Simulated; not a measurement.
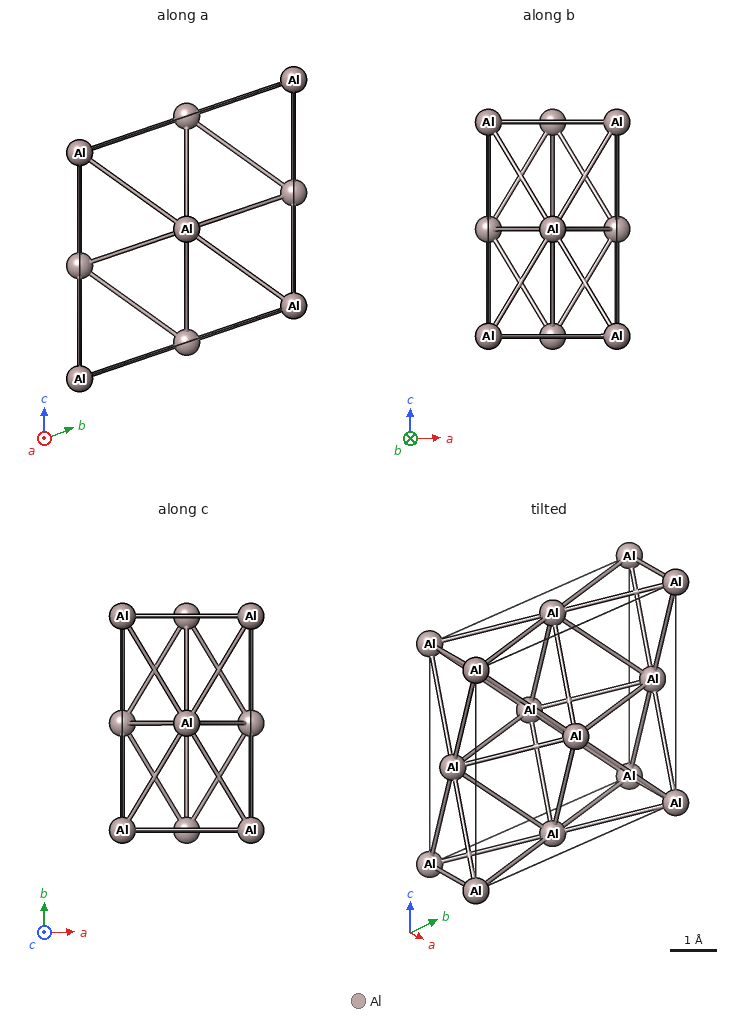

We look at a ball-and-stick model of the crystal along the a axis, along the b axis, along the c axis and slightly off an axis. The unit cell is drawn as a box.

Lattice parameters: a = 2.8244 Å, b = 4.9707 Å, c = 4.9711 Å, α = 71.177°, β = 89.990°, γ = 89.994°.

**Set out the cell and atoms as a CIF in P1 with every atom of the cell.**

```cif
data_structure
_symmetry_space_group_name_H-M 'P 1'
_symmetry_Int_Tables_number 1
_cell_length_a 2.8244
_cell_length_b 4.9707
_cell_length_c 4.9711
_cell_angle_alpha 71.177
_cell_angle_beta 89.990
_cell_angle_gamma 89.994
_cell_volume 66.06
loop_
_atom_site_label
_atom_site_type_symbol
_atom_site_fract_x
_atom_site_fract_y
_atom_site_fract_z
_atom_site_occupancy
Al1 Al 0.0000 0.0000 0.0000 1
Al2 Al 0.0000 0.5000 0.5000 1
Al3 Al 0.5001 0.0000 0.5000 1
Al4 Al 0.5000 0.5000 0.0000 1
```

The model was built from a structure type filled with this element by a generator (whether the element takes this form wasn't checked). What is shown is the relaxed result from DFT PBE, scalar-relativistic, plane waves, PAW.

Run time: the PBE cell relaxation behind this (4 atoms in its input) took 1.7 min on one thread of Arm Neoverse V1, with a peak memory of 0.37 GiB. Launch command: `dft run input.yaml --threads 1 --pin off --max-ram 2560MiB --backend cpu --events-out ev --progress --plain --runs-dir out`. The host was shared, so the time is rough. The program was a development build.
